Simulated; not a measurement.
# BaO2 (CaC2 type): bands and what follows from them, part 2 of 2

Aim: the bands of BaO2 (CaC2 type) near the Fermi level, with what follows from them: effective masses and transport coefficients.

DFT PBE with spin–orbit coupling, plane waves, PAW.

## 5. States of the whole zone by energy, transport at constant relaxation time

File input.yaml:

```yaml
crystal:
  lattice:
    - [-1.8959929356, 1.8959929356, 3.4065140619]
    - [1.8959929356, -1.8959929356, 3.4065140619]
    - [1.8959929356, 1.8959929356, -3.4065140619]
  atoms:
    - { symbol: Ba, position: [0.0, 0.0, 0.0] }
    - { symbol: O, position: [0.3909308129, 0.3909308129, 0.0] }
    - { symbol: O, position: [0.6090691871, 0.6090691871, 0.0] }
basis:
  ecutwfc: 420
  ecutrho_ratio: 4
kpoints:
  mp_grid: { grid: [10, 10, 10] }
hamiltonian:
  xc: pbe
scf:
  occupations: { method: gaussian, width: 0.05 }
output:
  forces: true
  stress: true
  eigenvalues: true
  populations: true
  states_by_energy: { minimum_broadening: 0.05 }
magnetization:
  noncollinear: true
  spin_orbit: true
```

Run with:

```console
$ dft run input.yaml --threads 4 --pin off --max-ram 9216MiB --backend cpu --events-out ev --progress --plain --runs-dir out
```

The program printed:

```text
Warning: RAYON_NUM_THREADS=4 ignored (pool sized by the plan → 4); use --threads N
Engine: dft, x86_64-unknown-linux-gnu
Pseudopotentials: kind: paw_fr
Pseudopotential: Ba, paw_fr, valence charge 10, recommended cutoff 420 eV (normal), Ba.paw#standard-fr
Pseudopotential: O, paw_fr, valence charge 6, recommended cutoff 420 eV (normal), O.paw#standard-fr
Functional definition: PBE
  parameter kappa = 0.804
  parameter beta = 0.06672455060314922
  exchange = pbe_x(kappa = kappa, mu = beta*pi^2/3)
  correlation = pbe_c(beta = beta)
non-collinear run that drives no moment, with spin-orbit: no starting moment large enough to seed its density (crystal.atoms[].spin), no starting occupations that ask for one, no magnetisation constraint and no magnetic field, so the semilocal B_xc is pinned to zero
Crystal: 3 atoms, lattice volume = 48.983 Å³
Basis set: ecut = 420 eV, 959 PW (Γ), exchange–correlation on 60×60×60 points (8 copies of the dense FFT grid, shifted against one another)
Bands: 30, of which v1, the nominal top of the filled ones, is band 22 counted from 1 (21 counted from 0)
Symmetry: 16 space group operations + 16 with time reversal
Magnetic group: BNS 139.532 (UNI 1192), of the structure as read, at distance tolerance 3.7e-5 Å
k-points: 102 of 1000
Projection manifold: j_resolved (fully-relativistic pseudo-atomic orbitals)
Non-local potential: Ba, projectors of the file, l = 0: 3, l = 1: 4, l = 2: 4, l = 3: 4
Non-local potential: O, projectors of the file, l = 0: 2, l = 1: 4, l = 2: 2
PAW form: soft (Blöchl's): semilocal exchange-correlation on the pseudo side does not see the compensation charge
PAW one-centre angular grid: Ba, 194 points (default); XC on 64 Gauss nodes
PAW one-centre angular grid: O, 110 points (default); XC on 64 Gauss nodes
Initial density: superposition of atomic densities (chi_scale 0.1, normalization cell, long waves kept (reshape's long-wave potential 0.00 eV rms))
Initial wavefunctions: pseudopotential atomic-orbital guess
Functional: x = pbe(κ = 0.804, μ = 0.2195149727645171), c = pbe(β = 0.06672455060314922)
SCF iter   1: F=—  HF=-7091.703009 eV  |F-HF|=—  |Δ(HF+E_count)|=         —  Δρ=1.18e-1  dr2=6.27e0  dr2_m=0.00e0 (ungated)  ethr=3.10e-3  |M|=0.00e0 ∫|m|=0.00e0 μB  |m|>n=0.0e0 m-floor=0.0e0 τ_xc=0.0e0  β_m=0.30  ⟨swp⟩=11.9  Hψ=11035  notcnv=0  defer=8
preconditioner: auto → none  [insulator: Δε(μ)=0.188 eV  Ē_g=13.408 eV  σ=0.050 eV  W_gap=0.99  n_scr=14 (ndim 8)  ℏωp=23.7 eV  f_vac=0.000  D(μ)=0.00/eV (n_scr^D=0)  ε∞_Penn≈4.1]
SCF iter   2: F=—  HF=-7090.027472 eV  |F-HF|=—  |Δ(HF+E_count)|=    1.68e0  Δρ=6.32e-2  dr2=6.81e-1  dr2_m=0.00e0 (ungated)  ethr=3.10e-3  |M|=0.00e0 ∫|m|=0.00e0 μB  |m|>n=0.0e0 m-floor=0.0e0 τ_xc=0.0e0  β_m=0.32  ⟨swp⟩=4.4  Hψ=3823  notcnv=0  defer=286
SCF iter   3: F=—  HF=-7089.902384 eV  |F-HF|=—  |Δ(HF+E_count)|=   1.25e-1  Δρ=3.96e-2  dr2=2.46e-1  dr2_m=0.00e0 (ungated)  ethr=3.10e-3  |M|=0.00e0 ∫|m|=0.00e0 μB  |m|>n=0.0e0 m-floor=0.0e0 τ_xc=0.0e0  β_m=0.56  ⟨swp⟩=2.0  Hψ=1761  notcnv=0  defer=294
SCF iter   4: F=—  HF=-7089.867364 eV  |F-HF|=—  |Δ(HF+E_count)|=   3.50e-2  Δρ=4.05e-3  dr2=2.23e-3  dr2_m=0.00e0 (ungated)  ethr=1.12e-3  |M|=0.00e0 ∫|m|=0.00e0 μB  |m|>n=0.0e0 m-floor=0.0e0 τ_xc=0.0e0  β_m=0.64  ⟨swp⟩=2.8  Hψ=2776  notcnv=0  defer=294
SCF iter   5: F=—  HF=-7089.869235 eV  |F-HF|=—  |Δ(HF+E_count)|=   1.87e-3  Δρ=5.48e-4  dr2=1.26e-4  dr2_m=0.00e0 (ungated)  ethr=1.01e-5  |M|=0.00e0 ∫|m|=0.00e0 μB  |m|>n=0.0e0 m-floor=0.0e0 τ_xc=0.0e0  β_m=0.74  ⟨swp⟩=2.6  Hψ=3086  notcnv=0  defer=300
SCF iter   6: F=—  HF=-7089.869306 eV  |F-HF|=—  |Δ(HF+E_count)|=   7.15e-5  Δρ=8.27e-5  dr2=1.46e-6  dr2_m=0.00e0 (ungated)  ethr=5.71e-7  |M|=0.00e0 ∫|m|=0.00e0 μB  |m|>n=0.0e0 m-floor=0.0e0 τ_xc=0.0e0  β_m=0.81  ⟨swp⟩=2.0  Hψ=2284  notcnv=0  defer=300
SCF iter   7: F=—  HF=-7089.869309 eV  |F-HF|=—  |Δ(HF+E_count)|=   2.38e-6  Δρ=1.20e-5  dr2=5.87e-8  dr2_m=0.00e0 (ungated)  ethr=4.55e-10  |M|=0.00e0 ∫|m|=0.00e0 μB  |m|>n=0.0e0 m-floor=0.0e0 τ_xc=0.0e0  β_m=0.83  ⟨swp⟩=13.4  Hψ=10435  notcnv=0
SCF iter   8: F=-7089.869309 eV  HF=-7089.869309 eV  |F-HF|=9.09e-13  |Δ(HF+E_count)|=   1.22e-8  Δρ=2.17e-6  dr2=1.74e-9  dr2_m=0.00e0 (ungated)  ethr=2.67e-10  |M|=0.00e0 ∫|m|=0.00e0 μB  |m|>n=0.0e0 m-floor=0.0e0 τ_xc=0.0e0  ⟨swp⟩=2.6  Hψ=5578  notcnv=0
SCF 1 converged in 8 iterations: F = -7089.869309 eV  dr2 = 1.74e-9
NSCF: frozen V_eff on 8 k-points
SCF converged after 8 iterations
Magnetization: |M| = 0.0000 μB,  M = (+0.0000, +0.0000, +0.0000) μB
Absolute magnetization: 0.0000 μB (∫|m|)
  site 0: m = (+0.0000, +0.0000, +0.0000) μB, |m| = 0.0000 μB  (R = 1.10 Å)
  site 1: m = (+0.0000, +0.0000, +0.0000) μB, |m| = 0.0000 μB  (R = 0.61 Å)
  site 2: m = (+0.0000, +0.0000, +0.0000) μB, |m| = 0.0000 μB  (R = 0.61 Å)
Free energy (F): -7089.869309 eV
Harris-Foulkes:  -7089.869309 eV  (|F-HF|=9.09e-13)
Internal energy: -7089.869309 eV  (E = F + TS)
E sigma→0 (E₀):  -7089.869309 eV
Fermi energy:    9.916791 eV
--- Per-component energies (eV) ---
  E_band       = -26.288468
  E_kinetic    = 519.185720
  E_local      = -954.960425  (includes V_loc(G=0)·N_el)
  E_nonlocal   = 153.428456
  E_hartree    = 343.945658
  E_xc         = -317.211537
  E_vxc        = -325.908415  (∫ρ·V_xc dr)
  E_paw        = -5545.295510  (= ΣΔE_a)
  E_vpaw       = -105.930191  (= ΣTr[D̂ρ^β])
  E_aug_tail   = 0.004810  (compensation charges beyond the density's cutoff)
  E_ewald      = -1288.966481
  E_smearing   = -0.000000  (= −TS)
  E_closure    = 0.000000  (closes the sum)
  Σ components = -7089.869309   (vs F -7089.869309, Δ=0.00e0)
--- Forces (eV/Å), atoms counted from 1 ---
  atom   1  Ba     0.00000000     0.00000000    -0.00000000
  atom   2  O      0.00000000     0.00000000    -0.00623831
  atom   3  O      0.00000000    -0.00000000     0.00623831
  max |Σ_I F_I| component: 1.73e-18 eV/Å
--- Stress (GPa, compression-positive) ---
        2.849585       0.000000       0.000000
        0.000000       2.849585       0.000000
       -0.000000       0.000000       2.883298
  P = ⅓ Tr σ = 2.8608 GPa (28.608 kbar)
--- Band table (eV; the first three rows and the last of 102) ---
  k-point 0: bands = ["-17.3607", "-17.3607", "-11.8179", "-11.8179", "-5.6083", "-5.6083", "-3.5064", "-3.5064", "-1.4764", "-1.4764", "-1.4707", "-1.4707", "2.5068", "2.5068", "5.2311", "5.2311", "5.3665", "5.3665", "7.6085", "7.6085", "7.6340", "7.6340", "12.1945", "12.1945", "13.6202", "13.6202", "13.8487", "13.8487", "16.0717", "16.0717"]
  k-point 1: bands = ["-17.3172", "-17.3172", "-11.8807", "-11.8807", "-5.6392", "-5.6392", "-3.5093", "-3.5093", "-1.5384", "-1.5384", "-1.4185", "-1.4185", "2.5557", "2.5557", "4.8530", "4.8530", "5.3258", "5.3258", "7.4987", "7.4987", "7.8224", "7.8224", "12.6312", "12.6312", "13.8147", "13.8147", "14.1493", "14.1493", "15.8468", "15.8468"]
  k-point 2: bands = ["-17.2068", "-17.2068", "-12.0089", "-12.0089", "-5.7316", "-5.7316", "-3.5693", "-3.5693", "-1.6979", "-1.6979", "-1.4197", "-1.4197", "2.6918", "2.6918", "4.3016", "4.3016", "5.3973", "5.3973", "7.1987", "7.1987", "8.2603", "8.2603", "13.7269", "13.7269", "13.8346", "13.8346", "14.9863", "14.9863", "15.4902", "15.4902"]
  k-point 101: bands = ["-17.1675", "-17.1675", "-11.9437", "-11.9437", "-6.7914", "-6.7914", "-3.3993", "-3.3993", "-1.7729", "-1.7729", "-1.0727", "-1.0727", "3.4866", "3.4866", "5.2158", "5.2158", "5.4343", "5.4343", "8.7456", "8.7456", "8.7720", "8.7720", "11.0616", "11.0616", "13.0393", "13.0393", "14.8596", "14.8596", "16.9193", "16.9193"]
--- Löwdin populations: 3 sites ---
  site symbol       q [e]
     0     Ba      8.2082
     1      O      6.7326
     2      O      6.7326
  spilling = 0.014847 (of n_electrons = 22.000000)
```

Wall time 13 min (4 threads of AMD EPYC 9R45 (Zen 5), shared host); peak memory 3.2 GiB.

Result: volume 16.328 Å³/atom, pressure 2.86 GPa, gap on the mesh 2.29 eV.

A script then sums the file of states by energy over Fermi windows, for rigid-band transport at a constant relaxation time τ. Negative carriers are holes, and the chemical potential counts from the run's Fermi level:

```csv
T (K),electrons added (10¹⁹ cm⁻³),chemical potential (eV),σ/τ xx (10²⁰/Ω m s),Seebeck xx (μV/K),Seebeck zz (μV/K),Lorenz xx (10⁻⁸ V²/K²)
600,1,1.078,0.00634,-336,-335,1.88
600,-1,-0.910,0.000497,657,641,2.37
600,10,1.237,0.063,-154,-152,2.02
600,-10,-1.031,0.00498,460,444,2.36
600,100,1.661,0.604,-42,-44,2.37
600,-100,-1.162,0.0506,271,255,2.33
900,1,0.994,0.00629,-388,-388,1.87
900,-1,-0.732,0.000526,721,697,2.01
900,10,1.205,0.0626,-199,-199,1.96
900,-10,-0.911,0.00526,523,499,2.01
900,100,1.649,0.593,-63,-109,2.30
900,-100,-1.098,0.0531,329,304,1.98
```

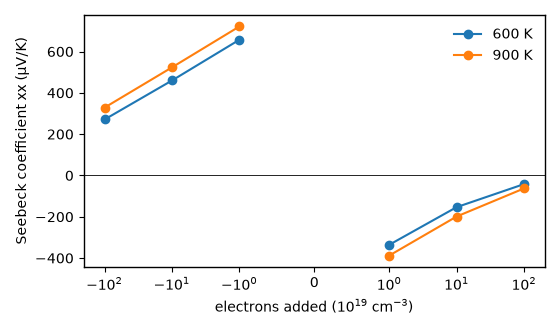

Seebeck coefficient against doping.

## 6. What came out

What follows sums up all 2 parts.

| quantity | value |
| --- | --- |
| gap | 2.29 eV on the path |
| mass at the valence edge, x y z | 1.70 1.70 0.88 |
| mass at the conduction edge, x y z | 0.44 0.44 1.58 |
| largest S²σ/τ along x | at 900 K with 100 × 10¹⁹ cm⁻³ holes, S = 329 μV/K |

The gap on the path is direct, 2.29 eV, with the valence top at M and the conduction bottom at M. It is the Kohn-Sham gap of a semilocal functional; such gaps usually fall short of measured ones. Electrons are lighter than the top holes: the harmonic means over x, y and z are 0.58 and 1.30. Among the cases computed, S²σ/τ along x is largest at 900 K for hole doping of 100 × 10¹⁹ cm⁻³. That is the edge of the range tried, not a located peak. The gap is the Kohn–Sham one, unshifted (where it is too small, thermally excited carriers are overstated).
